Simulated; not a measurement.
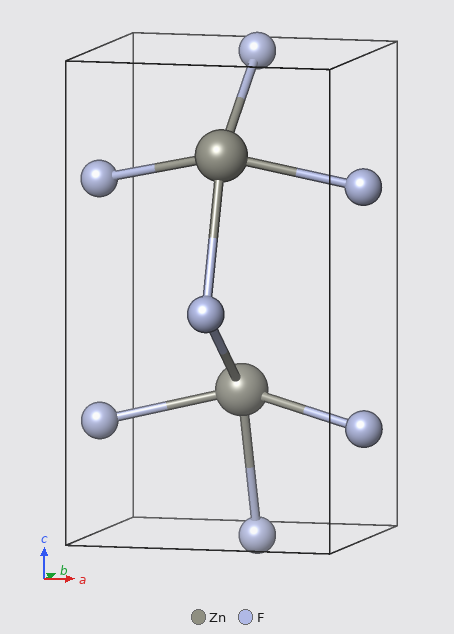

The crystal in a ball-and-stick representation, seen slightly off an axis. Lines trace the edges of the conventional unit cell. Cell: a = 3.65 Å, b = 3.33 Å, c = 6.48 Å, α = 90.00°, β = 90.00°, γ = 90.00°.

Starting structure: a structure type filled with these elements by a generator (whether the compound takes this form wasn't checked). Earlier steps of the study may have refined or changed the cell and positions. It was run through an electronic-structure code as a DFT input.

> Explain the picture.

Chemical formula ZnF₂. Its lattice is primitive orthorhombic, its space group Pmc2_1 (No. 26). The cell has 6 atoms, namely 2 Zn, 4 F. Each Zn is bonded to five F at about 1.9 to 2.2 Å. F takes two kinds of site: 2b with three Zn at about 2.0 to 2.2 Å; 2a with two Zn in a bent arrangement at about 1.9 Å. The bonds build a three-dimensional framework.

Run with DFT PBE, scalar-relativistic, plane waves, PAW and these settings: plane waves up to 420 eV, a 6×8×4 sampling of the Brillouin zone, Gaussian smearing of 0.02 eV, no spin polarisation.

> Does it come out as a metal, or with a gap?

An insulator at this level, with a gap of 3.28 eV, indirect.

> What charge does Bader's analysis assign to each element?

Zn +1.46 e; F -0.73 e.

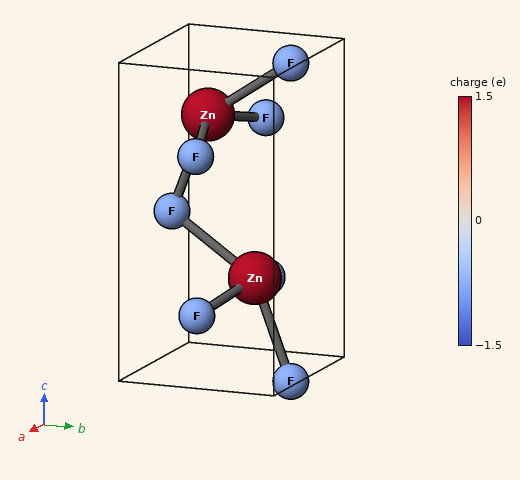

The atoms coloured by those charges. The run's cell of 6 atoms is drawn.

> Is the structure relaxed at this level of theory?

Yes. All forces vanish to within 0.01 eV/Å. The pressure is 0.0 GPa, close to zero.

Cost: the PBE single point behind this (6 atoms in its input) needed 2 min of wall time on one thread of Arm Neoverse V2, with a peak memory of 0.54 GiB. Command: `dft run input.yaml --threads 1 --pin off --max-ram 2048MiB --backend cpu --events-out ev --progress --plain --runs-dir out`. The host was shared with other jobs. The program was a development build.
